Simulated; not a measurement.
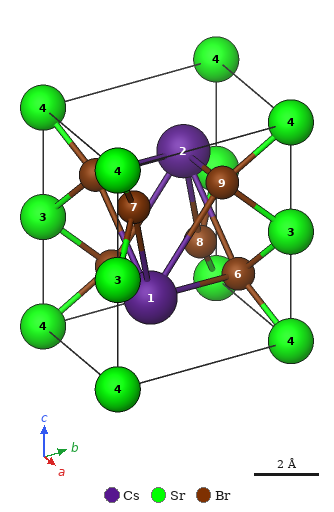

This is the input geometry for a relaxation of solid CsSrBr3 (built on the KVCl3-194 type type). The picture is a ball-and-stick view of the cell of the calculation, seen slightly off an axis.

These are results of DFT, PBEsol, plane waves, PAW, not measurements.

Input file:
```yaml
crystal:
  lattice:
    - [8.01466322, 0.0, 0.0]
    - [-4.00733161, 6.94090195, 0.0]
    - [0.0, 0.0, 7.13971773]
  atoms:
    - { symbol: Cs, position: [0.66666667, 0.33333333, 0.25] }
    - { symbol: Cs, position: [0.33333333, 0.66666667, 0.75] }
    - { symbol: Sr, position: [0.0, 0.0, 0.5] }
    - { symbol: Sr, position: [0.0, 0.0, 0.0] }
    - { symbol: Br, position: [0.3257619, 0.16288095, 0.75] }
    - { symbol: Br, position: [0.6742381, 0.83711905, 0.25] }
    - { symbol: Br, position: [0.83711905, 0.16288095, 0.75] }
    - { symbol: Br, position: [0.16288095, 0.83711905, 0.25] }
    - { symbol: Br, position: [0.83711905, 0.6742381, 0.75] }
    - { symbol: Br, position: [0.16288095, 0.3257619, 0.25] }
kpoints:
  mp_grid: { grid: [6, 6, 6] }
hamiltonian:
  xc: pbesol
scf:
  occupations: { method: fermi_dirac, width: 0.03 }
relax:
  f_tol: 0.01
  cell: {}
  max_steps: 120
```

Launched with:
```bash
dft run input.yaml --threads 4 --pin off --max-ram 4608MiB --backend cpu --events-out ev --progress --plain --runs-dir out
```

**Predict the outcome.**

The largest moves relative to the cell, 0.11 Å, are those of Br5, Br6, Br7, Br8, Br9 and Br10. Br9 goes along [−1 −2 0]. Sr and Cs stay in place. Cell: a = b 8.015 → 7.839 Å (−2.2 %), c 7.140 → 7.555 Å (+5.8 %). Volume +1.2 %. Near-neighbour distances that change, for instance: Sr3–Sr4 3.570 → 3.777 Å, Sr3–Br10 2.881 → 2.995 Å, Cs1–Br5 4.283 → 4.372 Å, Cs1–Br10 4.008 → 3.920 Å. Bond angles that change, for instance: Cs2–Br8–Cs2 112.9° → 119.5°, Cs2–Br8–Sr4 85.2° → 81.1°, Cs2–Br8–Sr3 161.8° → 159.3°. The space group stays P6_3/mmc (No. 194). Over 4 accepted moves (5 points after the start) the energy falls by 39.4 meV per atom. The largest force component goes from 0.8 to 0.0019 eV/Å. The pressure goes from 1.97 to 0.01 GPa. The SCF was repeated once at an unchanged geometry on a basis and grid sized afresh for the cell, which shifted the energy by less than 0.05 meV per atom at most. Cost: 80 s on 4 threads of AMD EPYC (Zen 3) (shared host), peak memory 1.1 GiB.

The structure at the end:

```
Cs Sr Br
1.0
     7.83856    0.00000    0.00000
    -3.91928    6.78839    0.00000
     0.00000    0.00000    7.55456
Cs Sr Br
2 2 6
Direct
  0.66667 0.33333 0.25000
  0.33333 0.66667 0.75000
  0.00000 0.00000 0.50000
  0.00000 0.00000 0.00000
  0.34239 0.17120 0.75000
  0.65761 0.82880 0.25000
  0.82880 0.17120 0.75000
  0.17120 0.82880 0.25000
  0.82880 0.65761 0.75000
  0.17120 0.34239 0.25000
```

The end point in the same view:

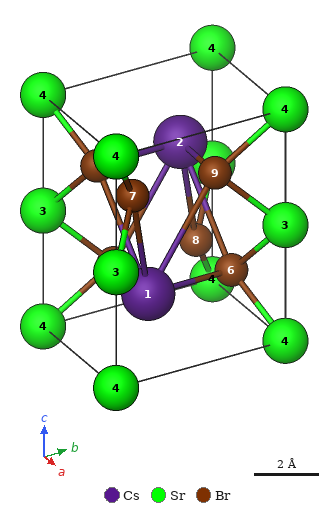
